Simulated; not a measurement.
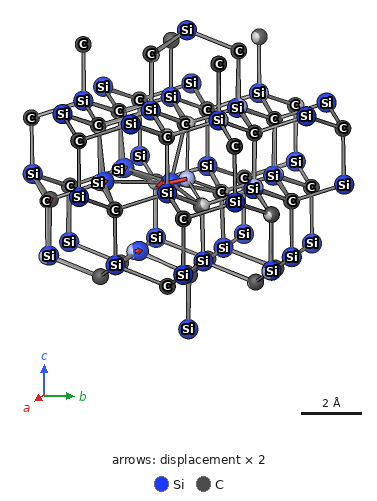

This is a relaxation of a defect cell of composition Si₁₂₈C₁₂₇ (cell charge −2). The starting structure is drawn faded, the final one solid; red arrows show the displacements, magnified 2 times.

Style: ball-and-stick. Shown: the atoms within 5.8 Å of the atom that moves most (axes of the cell of the calculation (origin shifted)), slightly off an axis.

Computed with DFT, PBEsol, PAW, plane waves. (plane-wave cutoff 420 eV; k-point mesh 1 × 1 × 1; mesh shifted by (0.25, 0.25, 0.25); no spin polarisation; atoms relaxed in a fixed cell; force threshold 0.03 eV/Å; at most 80 steps)

Question: What happened in the run?

Answer: The energy falls by 5.328 eV per cell of the calculation in 12 accepted moves (14 points after the start). The largest force component goes from 2.1 to 0.019 eV/Å. The line search rejected the trial steps at points 7, 11 of the run, counted from 0. The atom that moves furthest is a Si atom (0.57 Å roughly along −b). Largest moves by element: Si 0.57 Å, C 0.14 Å. The cell doesn't change. Near-neighbour distances that change, for instance: Si–Si 3.044 → 2.469 Å, Si–Si 3.055 → 2.485 Å, Si–Si 3.077 → 2.586 Å, Si–Si 3.068 → 3.507 Å. New near contacts form: Si–Si (3.04 → 2.47 Å), Si–Si (3.05 → 2.49 Å). Bond angles that change, for instance: C–Si–C 109.2° → 91.4°, C–Si–C 109.8° → 94.8°, Si–C–Si 108.8° → 122.5°. The run took 62 s on 1 × NVIDIA GB300 Max-Q with 32 threads of Arm Neoverse-V2, peak memory 3.1 GiB.

Limits of the set-up: the cell is charged, on a uniform background, and energies carry no finite-size correction.
